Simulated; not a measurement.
# Ta3S4: a changed input and its effect

System: Ta3S4 (7 atoms in the cell).
Method of the first run: DFT PBE, scalar-relativistic, plane waves, PAW, no spin polarisation.

The structure was made by swapping elements on the sites of another compound; it need not be a known phase. Text and figures count atoms from 1; the logs count them from 0 in places.

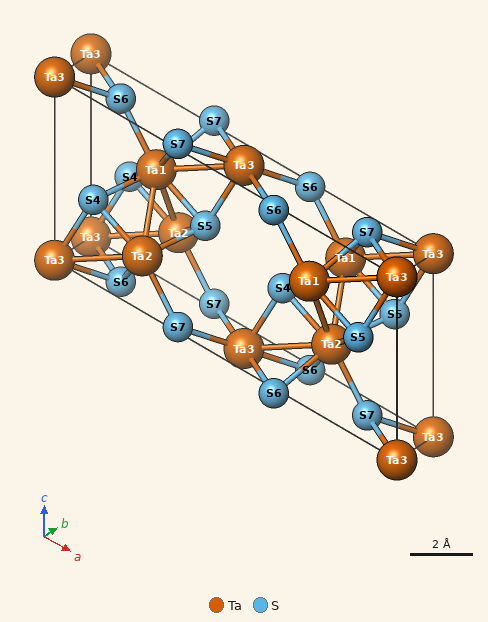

The structure (ball-and-stick view of the cell 2 times as large as that of the calculation, set on its symmetry axes, seen slightly off an axis; atoms are numbered from 1 in the order of the input). Near neighbours in the crystal (not all of them lie inside the picture): Ta has 6 S at 2.41 to 2.57 Å and 3 Ta at 3.00 to 3.04 Å; Ta has 6 S at 2.50 to 2.56 Å and 2 Ta at 3.04 Å; S has 4 Ta at 2.41 to 2.50 Å; S has 5 Ta at 2.56 to 2.57 Å.

**The input, the first run**
```yaml
crystal:
  lattice:
    - [6.536140416, -1.7026440865, 0.0]
    - [6.536140416, 1.7026440865, 0.0]
    - [-2.6360271418, 0.0, 5.4870481172]
  atoms:
    - { symbol: Ta, position: [0.744, 0.744, 0.697] }
    - { symbol: Ta, position: [0.256, 0.256, 0.303] }
    - { symbol: Ta, position: [0.0, 0.0, 0.0] }
    - { symbol: S, position: [0.113, 0.113, 0.453] }
    - { symbol: S, position: [0.887, 0.887, 0.547] }
    - { symbol: S, position: [0.64, 0.64, 0.972] }
    - { symbol: S, position: [0.36, 0.36, 0.028] }
basis:
  ecutwfc: 420
kpoints:
  mp_grid: { grid: [6, 6, 4] }
hamiltonian:
  xc: pbe
scf:
  occupations: { method: gaussian, width: 0.1 }
  lower_state_search: "off"
output:
  forces: true
  stress: true
  eigenvalues: true
```

Command:
```bash
dft run input.yaml --threads 1 --pin off --max-ram 2560MiB --backend cpu --events-out ev --progress --plain --runs-dir out
```

Hardware: 1 thread of Intel Xeon @ 2.50GHz (Skylake/Cascade Lake), 189 GiB of memory available, shared host.

**Output, shortened to warnings, some set-up lines, iterations and results (the first run)**
```
Basis set: ecut = 420 eV, 2387 PW (Γ), exchange–correlation on 96×96×90 points (8 copies of the dense FFT grid, shifted against one another)
Symmetry: 4 space group operations
k-points: 47 of 144
Initial density: superposition of atomic densities (neutral atoms: chi_scale 0, normalization atom), corrected by the library's trained network
[...]
SCF iter   1: F=—  HF=-33411.138538 eV  |F-HF|=—  |Δ(HF+E_count)|=         —  Δρ=7.42e-3  dr2=5.76e-2  ethr=1.77e-3  ⟨swp⟩=5.6  Hψ=7793  notcnv=0
SCF iter   2: F=—  HF=-33411.128648 eV  |F-HF|=—  |Δ(HF+E_count)|=   9.89e-3  Δρ=4.20e-3  dr2=2.16e-2  ethr=9.14e-5  ⟨swp⟩=1.3  Hψ=2229  notcnv=0
SCF iter   3: F=—  HF=-33411.125622 eV  |F-HF|=—  |Δ(HF+E_count)|=   3.03e-3  Δρ=6.06e-4  dr2=5.88e-4  ethr=3.43e-5  ⟨swp⟩=2.5  Hψ=2876  notcnv=0
SCF iter   4: F=—  HF=-33411.125628 eV  |F-HF|=—  |Δ(HF+E_count)|=   6.03e-6  Δρ=1.64e-4  dr2=8.29e-5  ethr=9.34e-7  ⟨swp⟩=2.4  Hψ=2889  notcnv=0
SCF iter   5: F=—  HF=-33411.125625 eV  |F-HF|=—  |Δ(HF+E_count)|=   2.84e-6  Δρ=6.13e-5  dr2=1.04e-5  ethr=1.32e-7  ⟨swp⟩=2.0  Hψ=2411  notcnv=0  defer=2
SCF iter   6: F=—  HF=-33411.125628 eV  |F-HF|=—  |Δ(HF+E_count)|=   2.93e-6  Δρ=1.66e-5  dr2=7.02e-7  ethr=1.65e-8  ⟨swp⟩=2.0  Hψ=2534  notcnv=0  defer=2
SCF iter   7: F=—  HF=-33411.125628 eV  |F-HF|=—  |Δ(HF+E_count)|=   2.83e-7  Δρ=5.71e-6  dr2=1.11e-7  ethr=1.59e-10  ⟨swp⟩=10.3  Hψ=8388  notcnv=0
SCF iter   8: F=-33411.125628 eV  HF=-33411.125628 eV  |F-HF|=1.21e-9  |Δ(HF+E_count)|=   3.86e-8  Δρ=2.00e-6  dr2=1.23e-8  ethr=1.59e-10  ⟨swp⟩=4.3  Hψ=5953  notcnv=0
SCF 1 converged in 8 iterations: F = -33411.125628 eV  dr2 = 1.23e-8
SCF converged after 8 iterations
Free energy (F): -33411.125628 eV
Harris-Foulkes:  -33411.125628 eV  (|F-HF|=1.21e-9)
Internal energy: -33411.108640 eV  (E = F + TS)
E sigma→0 (E₀):  -33411.117134 eV
Entropy (-TS):   -0.016988 eV (-2.427 meV/atom)
Fermi energy:    13.761240 eV
--- Per-component energies (eV) ---
  E_band       = -420.885062
  E_kinetic    = 1540.836275
  E_local      = -3016.304550  (includes V_loc(G=0)·N_el)
  E_nonlocal   = 156.609347
  E_hartree    = 1114.098783
  E_xc         = -1049.081077
  E_vxc        = -969.266583  (∫ρ·V_xc dr)
  E_paw        = -27592.620747  (= ΣΔE_a)
  E_vpaw       = -360.955568  (= ΣTr[D̂ρ^β])
  E_aug_tail   = 0.000453  (compensation charges beyond the density's cutoff)
  E_ewald      = -4564.647125
  E_smearing   = -0.016988  (= −TS)
  E_closure    = 0.000000  (closes the sum)
  Σ components = -33411.125628   (vs F -33411.125628, Δ=0.00e0)
--- Forces (eV/Å), atoms counted from 1 ---
  atom   1  Ta     0.02865820     0.00000000    -0.62039590
  atom   2  Ta    -0.02865820     0.00000000     0.62039590
  atom   3  Ta     0.00000000     0.00000000     0.00000000
  atom   4  S     -1.28434884     0.00000000    -0.59749608
  atom   5  S      1.28434884     0.00000000     0.59749608
  atom   6  S     -0.50897756     0.00000000    -0.11946783
  atom   7  S      0.50897756     0.00000000     0.11946783
  max |Σ_I F_I| component: 3.33e-16 eV/Å
--- Stress (GPa, compression-positive) ---
        9.075554       0.000000       1.779433
        0.000000      -3.264360       0.000000
        1.779433       0.000000       2.666866
  P = ⅓ Tr σ = 2.8260 GPa (28.260 kbar)
```

The input of the second run differs as follows (lines with − go, lines with + come):
```diff
-    - { symbol: Ta, position: [0.744, 0.744, 0.697] }
-    - { symbol: Ta, position: [0.256, 0.256, 0.303] }
-    - { symbol: Ta, position: [0.0, 0.0, 0.0] }
+    - { symbol: Ta, position: [0.744, 0.744, 0.697], spin: 1.0 }
+    - { symbol: Ta, position: [0.256, 0.256, 0.303], spin: 1.0 }
+    - { symbol: Ta, position: [0.0, 0.0, 0.0], spin: 1.0 }
+  populations: true
+magnetization:
+  spin_polarized: true
```

How does the second run compare with the first run?

The energy is the same within 0.01 meV per atom. With spin allowed, the absolute moment of the cell comes to 0.00 μB. The SCF takes 17 iterations against 8. On the same kind of shared host the second run took about 4.1 times as long. The two runs start from different initial densities, which also moves the count.

**Output, shortened to warnings, some set-up lines, iterations and results (the second run)**
```
WARN: the starting moments were not kept: the SCF closed with an absolute magnetisation of 8.8e-6 μB, where they sum to 3 μB in size (3 sites). That is at most 0.1 of that sum. Measured as dr2_m measures the in/out step, that magnetisation stands 4.7e-12 eV from none, at or under the dr2_threshold of 1.0e-7 eV: it is no larger than a step whose dr2_m would equal this threshold. The system may …
Basis set: ecut = 420 eV, 2387 PW (Γ), exchange–correlation on 96×96×90 points (8 copies of the dense FFT grid, shifted against one another)
Symmetry: 4 space group operations
k-points: 47 of 144
Initial density: superposition of atomic densities (chi_scale 0.1, normalization cell, long waves kept (reshape's long-wave potential 0.03 eV rms))
[...]
SCF iter   1: F=—  HF=-33413.213446 eV  |F-HF|=—  |Δ(HF+E_count)|=         —  Δρ=4.57e-2 (↑2.83e-2 ↓4.57e-2)  dr2=1.22e1  dr2_m=7.78e-1  M=0.682 μB ∫|m|=0.861 μB  β_m=0.30  …
SCF iter   2: F=—  HF=-33412.252771 eV  |F-HF|=—  |Δ(HF+E_count)|=   9.61e-1  Δρ=3.22e-2 (↑2.12e-2 ↓3.22e-2)  dr2=5.86e0  dr2_m=4.32e-1  M=0.479 μB ∫|m|=0.638 μB  β_m=0.30  …
SCF iter   3: F=—  HF=-33411.239473 eV  |F-HF|=—  |Δ(HF+E_count)|=    1.01e0  Δρ=1.69e-2 (↑1.60e-2 ↓1.69e-2)  dr2=8.48e-1  dr2_m=2.41e-1  M=0.347 μB ∫|m|=0.481 μB  β_m=0.30  …
SCF iter   4: F=—  HF=-33411.089475 eV  |F-HF|=—  |Δ(HF+E_count)|=   1.50e-1  Δρ=1.25e-2 (↑1.25e-2 ↓1.04e-2)  dr2=1.56e-1  dr2_m=1.27e-1  M=0.310 μB ∫|m|=0.415 μB  β_m=0.30  …
SCF iter   5: F=—  HF=-33411.089319 eV  |F-HF|=—  |Δ(HF+E_count)|=   1.56e-4  Δρ=8.42e-3 (↑8.42e-3 ↓7.88e-3)  dr2=4.69e-2  dr2_m=6.82e-2  M=0.269 μB ∫|m|=0.355 μB  β_m=0.30  …
[... 8 lines ...]
SCF iter  14: F=-33411.125628 eV  HF=-33411.125628 eV  |F-HF|=1.70e-8  |Δ(HF+E_count)|=   1.75e-7  Δρ=3.64e-6 (↑3.64e-6 ↓3.26e-6)  dr2=2.39e-8  dr2_m=1.13e-8  M=-0.000 μB …
SCF iter  15: F=-33411.125628 eV  HF=-33411.125628 eV  |F-HF|=3.06e-10  |Δ(HF+E_count)|=   4.26e-8  Δρ=1.41e-6 (↑9.82e-7 ↓1.41e-6)  dr2=5.24e-9  dr2_m=1.32e-9  M=-0.000 μB …
SCF iter  16: F=-33411.125628 eV  HF=-33411.125628 eV  |F-HF|=1.96e-10  |Δ(HF+E_count)|=   4.53e-9  Δρ=3.71e-7 (↑3.59e-7 ↓3.71e-7)  dr2=6.54e-11  dr2_m=1.40e-10  M=-0.000 μB …
SCF iter  17: F=-33411.125628 eV  HF=-33411.125628 eV  |F-HF|=0.00e0  |Δ(HF+E_count)|=  4.15e-10  Δρ=7.99e-8 (↑7.99e-8 ↓6.80e-8)  dr2=5.10e-12  dr2_m=5.41e-12  M=-0.000 μB …
SCF 1 converged in 17 iterations: F = -33411.125628 eV  dr2 = 5.10e-12
SCF converged after 17 iterations
Magnetization: -0.0000 μB (31.5000 up, 31.5000 down)
Absolute magnetization: 0.0000 μB (∫|ρ↑−ρ↓|, with the PAW one-centre terms)
Spin contamination: 0.0000 ħ² per cell (⟨S²⟩ above its minimum at these occupations)
Per-site moments (μB) at R_I (Å): [(3.2097999402214476e-7, 0.9939856211911791), (3.20979994021655e-7, 0.9939856211911785), (-2.2206790900525693e-6, 1.0319498785093593), (1.411707528139208e-7, 0.9939856211911785), (1.41170752872461e-7, 0.9939856211911791), (2.561713587674471e-7, 1.0555119319431143), …
Free energy (F): -33411.125628 eV
Harris-Foulkes:  -33411.125628 eV  (|F-HF|=0.00e0)
Internal energy: -33411.108640 eV  (E = F + TS)
E sigma→0 (E₀):  -33411.117134 eV
Entropy (-TS):   -0.016988 eV (-2.427 meV/atom)
Fermi energy:    13.761255 eV
--- Per-component energies (eV) ---
  E_band       = -420.884004
  E_kinetic    = 1540.835990
  E_local      = -3016.303343  (includes V_loc(G=0)·N_el)
  E_nonlocal   = 156.609266
  E_hartree    = 1114.097843
  E_xc         = -1049.080999
  E_vxc        = -969.266489  (∫ρ·V_xc dr)
  E_paw        = -27592.620726  (= ΣΔE_a)
  E_vpaw       = -360.955548  (= ΣTr[D̂ρ^β])
  E_aug_tail   = 0.000453  (compensation charges beyond the density's cutoff)
  E_ewald      = -4564.647125
  E_smearing   = -0.016988  (= −TS)
  E_closure    = -0.000000  (closes the sum)
  Σ components = -33411.125628   (vs F -33411.125628, Δ=0.00e0)
--- Forces (eV/Å), atoms counted from 1 ---
  atom   1  Ta     0.02865519     0.00000000    -0.62041165
  atom   2  Ta    -0.02865519     0.00000000     0.62041165
  atom   3  Ta     0.00000000     0.00000000     0.00000000
  atom   4  S     -1.28435442     0.00000000    -0.59750538
  atom   5  S      1.28435442     0.00000000     0.59750538
  atom   6  S     -0.50897120     0.00000000    -0.11945875
  atom   7  S      0.50897120     0.00000000     0.11945875
  max |Σ_I F_I| component: 1.25e-16 eV/Å
--- Stress (GPa, compression-positive) ---
        9.075622       0.000000       1.779420
        0.000000      -3.264283       0.000000
        1.779420       0.000000       2.666853
  P = ⅓ Tr σ = 2.8261 GPa (28.261 kbar)
--- Löwdin populations: 7 sites ---
  site symbol       q [e]    m [muB]
     0     Ta     12.6541     0.0000
     1     Ta     12.6541     0.0000
     2     Ta     12.6331    -0.0000
     3      S      6.0826     0.0000
     4      S      6.0826     0.0000
     5      S      6.1829     0.0000
     6      S      6.1829     0.0000
  spilling = 0.008376 (of n_electrons = 63.000000)
```

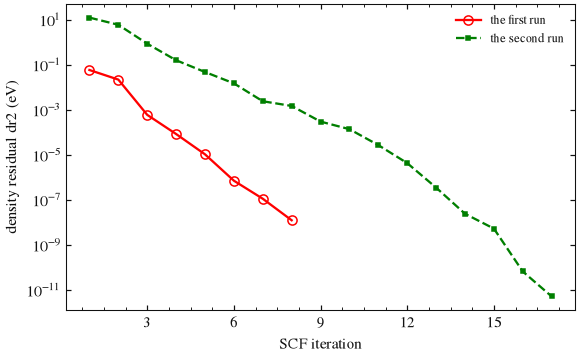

Convergence of the two runs: density residual dr2 against the SCF iteration. The first run takes 8 iterations in all, and the second run takes 17.

**The two runs side by side**

| quantity | the first run | the second run |
| --- | --- | --- |
| outcome | converged | converged |
| free energy per atom (eV) | −4773.0179 | −4773.0179 |
| energy per atom, smearing taken to zero (eV) | −4773.0167 | −4773.0167 |
| gap on the mesh (eV) | 0.00 | 0.00 |
| pressure (GPa) | 2.83 | 2.83 |
| largest force (eV/Å) | 1.417 | 1.417 |
| SCF iterations | 8 | 17 |
| irreducible k-points | 47 | 47 |
| plane waves at Γ | 2387 | 2387 |
| net moment of the cell (μB) | – | 0.00 |
| absolute moment of the cell (μB) | – | 0.00 |
| wall time (shared host) | 28 s | 1.9 min |

For both runs: Spin–orbit coupling is left out, which matters for Ta. For the first run: The cell holds an odd number of electrons but the run has no spin polarisation. For the second run: Warnings: starting moments were lost or changed.
